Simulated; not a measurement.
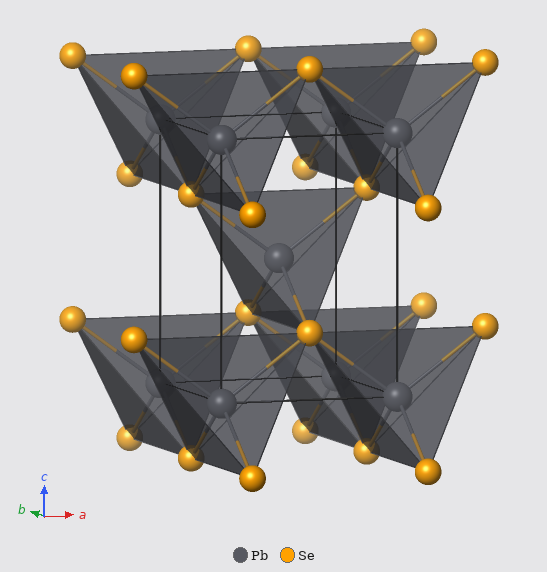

The image is a polyhedral drawing of a crystal, viewed slightly off an axis. The conventional unit cell is drawn as a box. Some atoms of the next cells are drawn as well.

PbSe, space group Imm2 (No. 44), a = 4.784 Å, b = 4.899 Å, c = 6.846 Å, α = 90.00°, β = 90.00°, γ = 90.00°. The initial geometry was a structure type filled with these elements by a generator (whether the compound takes this form wasn't checked). The cell was then strained or its atoms displaced on purpose. It went into a calculation with the program.

This one geometry was computed with an electronic-structure code (DFT, plane waves, PAW) at three levels of theory: PBE, HSE06 and r2SCAN. It was relaxed with r2SCAN and then strained.

How does the band gap change with the level of theory?

PBE: a gap of 0.61 eV, indirect; r2SCAN: a gap of 0.79 eV, indirect; HSE06: a gap of 1.06 eV, indirect.

Collect the results in a table.

| level | cutoff (eV) | k-mesh of the run's cell | gap (eV) | pressure (GPa) |
| --- | --- | --- | --- | --- |
| PBE | 420 | 6×6×6 | 0.61 | 0.7 |
| HSE06 | 420 | 4×4×4 | 1.06 | 0.1 |
| r2SCAN | 500 | 6×6×6 | 0.79 | 0.0 |

Gaps are taken on the k-mesh, the band path or extra points of each run.

Wall times with 2 atoms in the input: PBE single point, 2.9 s; r2SCAN single point, 6.1 s; HSE06 single point, 39 s. They ran on 4 threads of Arm Neoverse V1. Launch command: `dft run input.yaml --threads 4 --pin off --max-ram 3686MiB --backend cpu --events-out ev --progress --plain --runs-dir out`. This isn't a like-for-like benchmark. The hosts were shared with other jobs. The program was a development build.
